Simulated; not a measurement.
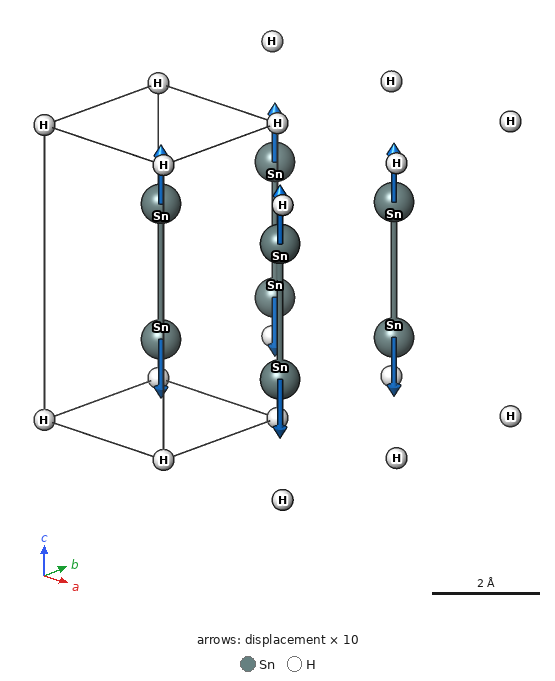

A relaxation of a crystal of Sn2H (a generated structure, set up in P4/mmm) (coarse preliminary run). The starting structure is drawn; blue arrows show the displacements (the part carried along by the change of the cell is left out), 10 times their true length.

Style: ball-and-stick. Shown: the cell of the calculation, repeated 2 × 2 × 1 with one cell outlined, from a free direction.

The calculation used DFT PBE, scalar-relativistic, plane waves, PAW.

The input:
```yaml
crystal:
  lattice:
    - [3.09373218, 0.0, 0.0]
    - [0.0, 3.09373218, 0.0]
    - [0.0, 0.0, 5.91082633]
  atoms:
    - { symbol: Sn, position: [0.5, 0.5, 0.27000001] }
    - { symbol: Sn, position: [0.5, 0.5, 0.72999999] }
    - { symbol: H, position: [0.0, 0.0, 0.0] }
basis:
  ecutwfc: 420
kpoints:
  mp_grid: { grid: [6, 6, 4] }
hamiltonian:
  xc: pbe
scf:
  occupations: { method: gaussian, width: 0.1 }
  lower_state_search: "off"
output:
  forces: true
  stress: true
  eigenvalues: true
relax:
  adjacent_minimum: "off"
  f_tol: 0.04
  max_steps: 70
  cell: { stress_tol: 0.4 }
```

Launched with:
```bash
dft run input.yaml --threads 1 --pin off --max-ram 2560MiB --backend cpu --events-out ev --progress --plain --runs-dir out
```

Q: What did the optimiser do to the structure, and how much energy did it gain?

A: The largest moves relative to the cell, 0.12 Å, are those of Sn1 and Sn2. Sn2 goes along +c. H stays in place. The volume changes by +5.8 %, with a = b 3.094 → 3.072 Å (−0.7 %), c 5.911 → 6.346 Å (+7.4 %). Some distances before and after: Sn1–Sn2 2.719 → 3.160 Å, Sn1–Sn2 (another image) 3.192 → 3.186 Å. The space group stays P4/mmm (No. 123). Over 6 accepted moves (9 points after the start) the energy falls by 84.9 meV per atom. The largest force component goes from 1.6 to 0.021 eV/Å. The pressure goes from 5.51 to 0.15 GPa. The line search rejected the trial steps at points 4, 7 of the run, counted from 0. The SCF was repeated once at an unchanged geometry on a basis and grid sized afresh for the cell, which shifted the energy by 0.6 meV per atom at most. The run took 27 s on 1 thread of Intel(R) Xeon(R) Processor @ 2.70GHz, on a shared host, peak memory 0.37 GiB.
